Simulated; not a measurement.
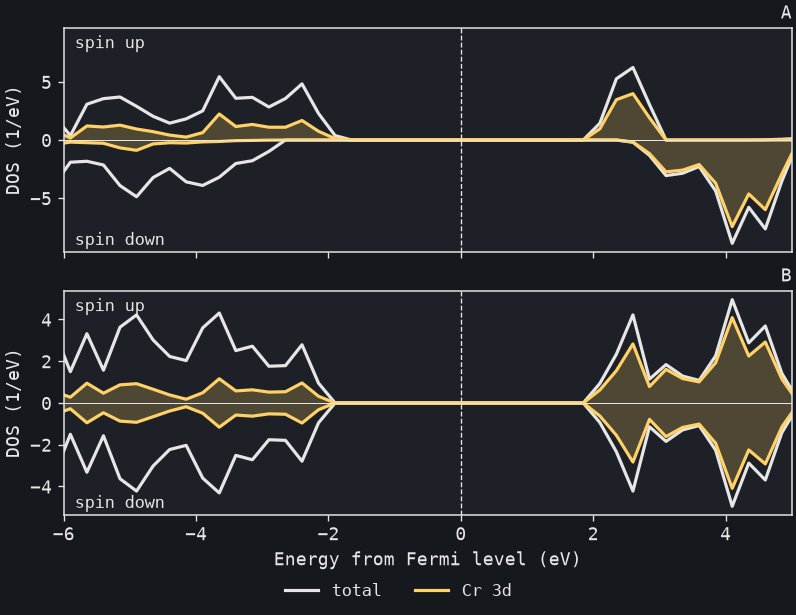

Spin-resolved densities of states of LiCrO₂, space group R-3m (No. 166), 8 atoms in the cell, in two magnetic states on the same cell (spin down negative; each from its own Fermi level). DFT with PBE, PAW plane waves, Ueff = 5.71 eV on Cr d; intersite V = 0.43 eV between Cr d and O p, spin-polarised, 7×7×2 k mesh.

Which panel is which state: antiferromagnetic and ferromagnetic?

A is ferromagnetic (net moment 6.0 μB, local moments 6.3 μB in all, gap 3.85 eV); B is antiferromagnetic (net moment 0.0 μB, local moments 6.3 μB in all, gap 4.10 eV). Unequal spin channels mark a net moment; equal ones mean that moments cancel or are absent.

Which of these states is lowest in energy?

The two lowest lie within 1 meV an atom, the antiferromagnetic one lower, which is too close to call at this level.

The structure was built from a prototype or by substitution, so it need not be a known phase. The atoms aren't at rest in this cell (largest force 1.1 eV/Å), so the relaxed material can differ.

Of two timed runs behind this (inputs of 8 atoms), the shorter took 70 s of wall time and the longer 72 s, on one thread (processor not recorded). The program was a development build.
